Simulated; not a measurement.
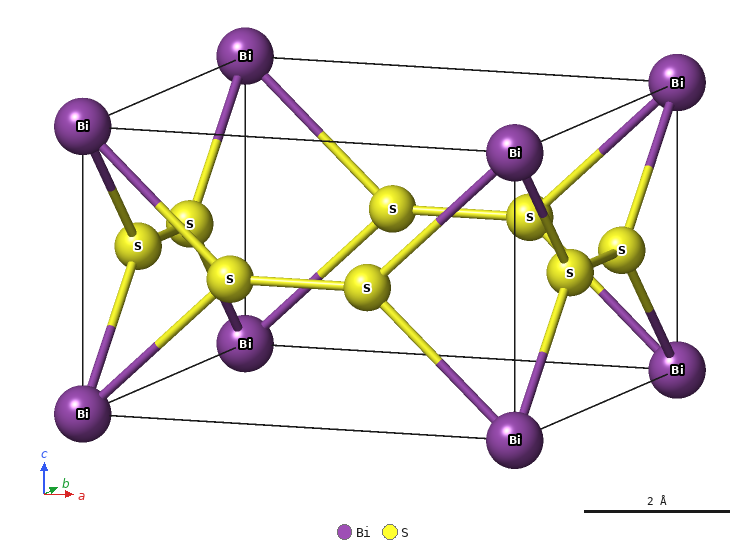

View slightly off an axis, drawn as a ball-and-stick model. One conventional unit cell is framed, with atoms on its boundary repeated. Cell: a = 6.39 Å, b = 6.39 Å, c = 4.03 Å, α = 90.00°, β = 90.00°, γ = 90.00°.

The structure was taken from a random cell made by a generator, so it need not be a real form of the compound. Earlier steps of the study may have refined or changed the cell and positions. It was run through an electronic-structure code as a DFT input.

Notes on the structure:

Answer. It has the composition BiS$_{4}$. The lattice is primitive tetragonal and the space group P4/mmm (No. 123). Cell content 1 Bi, 4 S; Z = 1. Each Bi has eight S in a distorted cubic arrangement at about 3.0 Å. Each S has two Bi and one S (about 3.0 Å to Bi, 2.0 Å to S). The bonds build a three-dimensional framework.

Level of theory and settings: DFT PBE, scalar-relativistic, plane waves, PAW, a 420 eV plane-wave basis, k-grid 6×6×10, Gaussian smearing of 0.1 eV, no spin polarisation.

Predict the gap.

Answer. No gap: in this calculation bands cross the Fermi level.

List the Bader charges.

Answer. Bi +1.19 e; S -0.30 e.

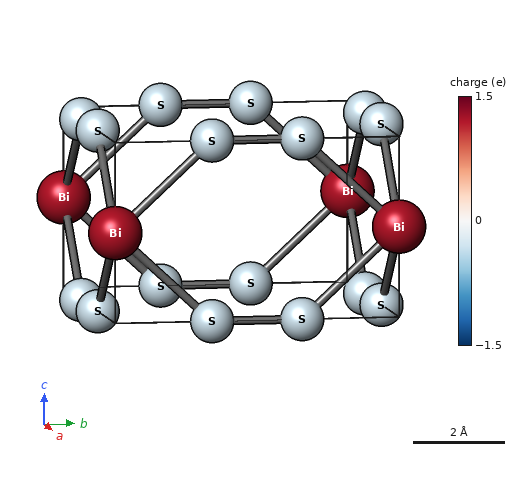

The atoms coloured by those charges. The run's cell of 5 atoms is drawn, so axes and origin can differ from the first picture.

Does this geometry sit at a stationary point of the energy?

Answer. Yes. The largest force is 0.01 eV/Å. The pressure is 0.0 GPa, close to zero.

Cost: the PBE single point behind this (5 atoms in its input) took 90 s on one thread of Arm Neoverse V1, with a peak memory of 0.65 GiB. Command: `dft run input.yaml --threads 1 --pin off --max-ram 2560MiB --backend cpu --events-out ev --progress --plain --runs-dir out`. The host was shared, so the time is rough. The program was a development build.
